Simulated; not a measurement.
GeSe2 (space group P-3m1, No. 164): the input geometry of an electronic-structure calculation (not necessarily at equilibrium); the starting structure was generated, so it need not be a known form of this composition.

```xyz
3
Lattice="3.5983 0.0000 0.0000 -1.7992 3.1162 0.0000 0.0000 0.0000 6.1462" Properties=species:S:1:pos:R:3 pbc="T T T"
Ge    0.0000    0.0000    0.0000
Se    0.0000    2.0775    1.4897
Se    1.7992    1.0387    4.6565
```

Describe how the polyhedra about Ge are linked (bonds: Ge–Se below 2.9 Å).

Ge: GeSe6 octahedron, sharing edges with six neighbours.

They form layers of edge-sharing octahedra parallel to (001).

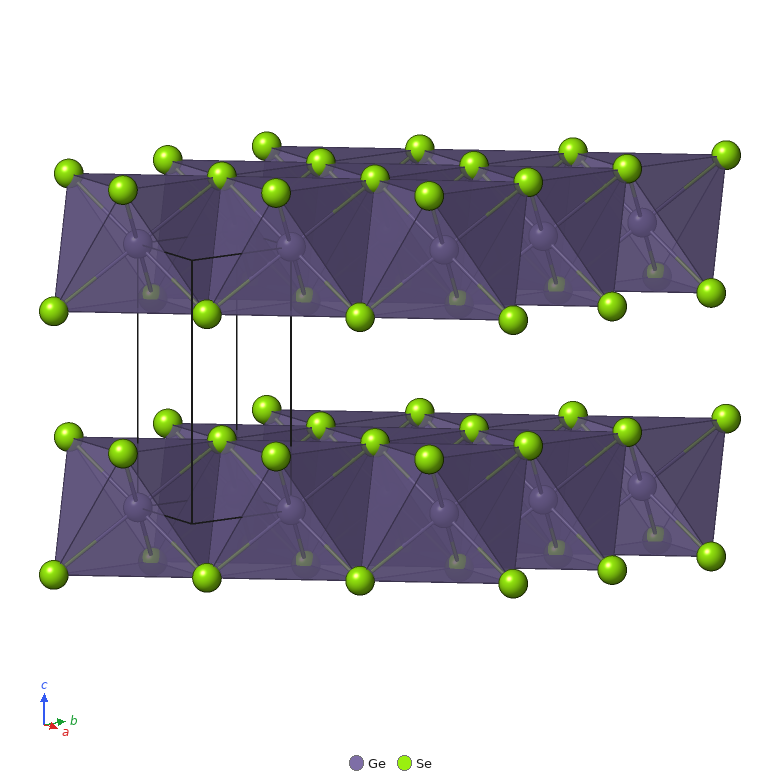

Polyhedra are drawn about Ge (bonds: Ge–Se below 2.9 Å); other atoms are plain spheres.

Cost: the r2SCAN single point behind this (3 atoms in its input) took 3.7 s on 4 threads (processor not recorded). The program was a development build.
